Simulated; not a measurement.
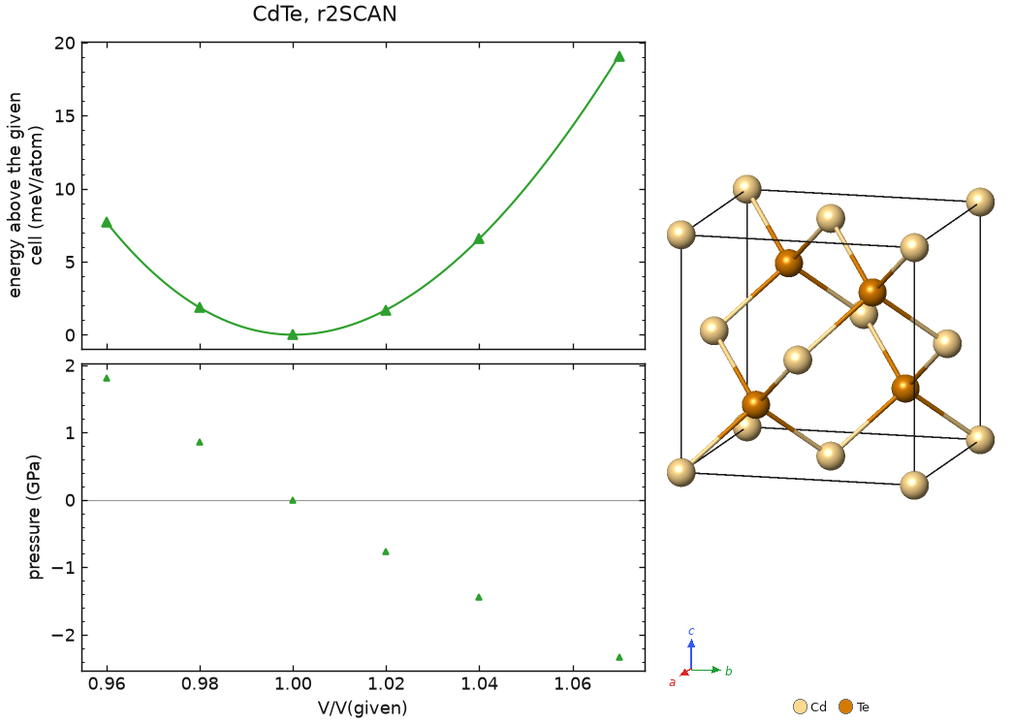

Energy above the given cell and pressure against V/V(given) for CdTe, space group F-43m (No. 216) (cell built by us, not taken from a database). The conventional cell is drawn beside the plot.

V(given) is 35.25 Å³/atom.

A third-order Birch–Murnaghan fit gives V0 = 35.25 Å³/atom, B0 = 40.3 GPa and B′ = 4.7. The energy above the given cell is 7.69 meV/atom at V/V(given) 0.96 and 19.09 meV/atom at 1.07; the lowest computed point is at V/V(given) 1.00 (0.00 meV/atom), and no other minimum shows among the points. The pressure falls from 1.813 GPa at V/V(given) 0.96 to −2.328 GPa at 1.07, and changes sign near 1.00.

How it was computed, with an electronic-structure code: plane-wave density functional theory, PAW datasets, Gaussian smearing 0.05 eV: equation of state, the given cell scaled in volume with shape and atoms relaxed at each volume (as far as symmetry leaves them free); third-order Birch-Murnaghan fit. Level: r2SCAN, no spin polarisation.

PAW set soft_2; wave cutoff 500 eV; k mesh 10×10×10; symmetry use detected.

Cell as given: a = 4.637 Å, b = 4.637 Å, c = 4.637 Å, α = 60.00°, β = 60.00°, γ = 60.00°; 2 atoms.

One of the inputs:
```
crystal:
  lattice:
    - [0.0, 3.3004387266, 3.3004387266]
    - [3.3004387266, 0.0, 3.3004387266]
    - [3.3004387266, 3.3004387266, 0.0]
  atoms:
    - { symbol: Cd, position: [0.0, 0.0, 0.0] }
    - { symbol: Te, position: [0.25, 0.25, 0.25] }
basis:
  ecutwfc: 500
  ecutrho_ratio: 4
kpoints:
  mp_grid: { grid: [10, 10, 10] }
hamiltonian:
  xc: r2scan
scf:
  occupations: { method: gaussian, width: 0.05 }
output:
  forces: true
  stress: true
  eigenvalues: true
```

Command:
```bash
dft run input.yaml --threads 4 --pin off --max-ram 7168MiB --backend cpu --events-out ev --progress --plain --runs-dir out
```

Timing: 6 of the runs behind this (r2SCAN single point; inputs of 2 atoms) took 4.2 to 23 s of wall time each (median 4.5 s), on 4 threads of Arm Neoverse V1. The hosts were shared with other jobs. The program was a development build.
